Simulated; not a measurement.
System: NaScO2, space group R-3m, 4 atoms in the primitive cell, relaxed with r2SCAN; a = 3.156 Å, c = 16.187 Å (hexagonal axes). Starting point: PBE, built-in PAW set, no spin polarisation, no spin-orbit coupling, 6×6×6 k mesh, 420 eV cutoff, fixed occupations. Many-body step: G0W0 with empty bands 175, screening cutoff 140 eV and frequency treatment contour deformation.

In PBE the smallest gap over these k points is 4.06 eV, with direct gaps of 4.73 eV at F, 5.07 eV at L and 5.09 eV at Γ.

### What does G0W0 give?

Over the k points that were corrected, the smallest gap goes from 4.06 eV in PBE (Γ to F) to 6.39 eV in G0W0 (Γ to F), a change of +2.33 eV (+57 %). Counted from the valence top, the lowest empty level moves by +2.33 eV at F, +2.44 eV at L and +2.68 eV at Γ; over the 25 points that were corrected the shifts run from +2.33 to +2.69 eV: a spread of 0.36 eV on a mean of 2.51 eV, so one scissor shift describes this level only roughly. The top filled level also moves against the valence top, by −0.11 eV at (0.17, −0.33, −0.33). The quasiparticle weight (renormalisation factor) lies between 0.75 and 0.79 for the top filled and first empty levels.

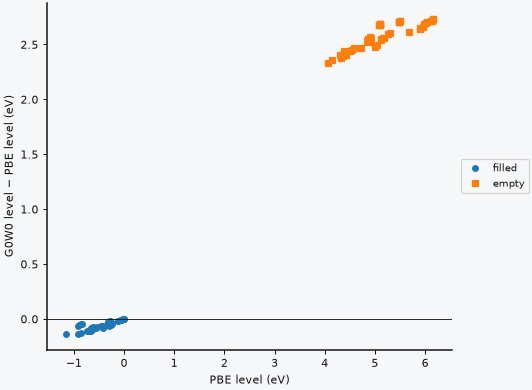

Change of each level from PBE to G0W0 against its PBE energy, both sets counted from their own valence top.

```csv
k point,PBE direct gap (eV),G0W0 direct gap (eV)
F,4.73,7.16
L,5.07,7.60
Γ,5.09,7.77
```

The cell was built by a generator and needn't be a form met in nature. Bands, cutoffs and mesh are finite, so these values aren't at the basis limit.

Timing: the run behind this (4 atoms in its input) took 20 min of wall time on 2 threads of Arm Neoverse N1, with a peak memory of 0.68 GiB. Command: `dft run input.yaml --threads 2 --pin off --max-ram 3686MiB --backend cpu --events-out ev --progress --plain --runs-dir out`. The host was shared, and the program was a development build.
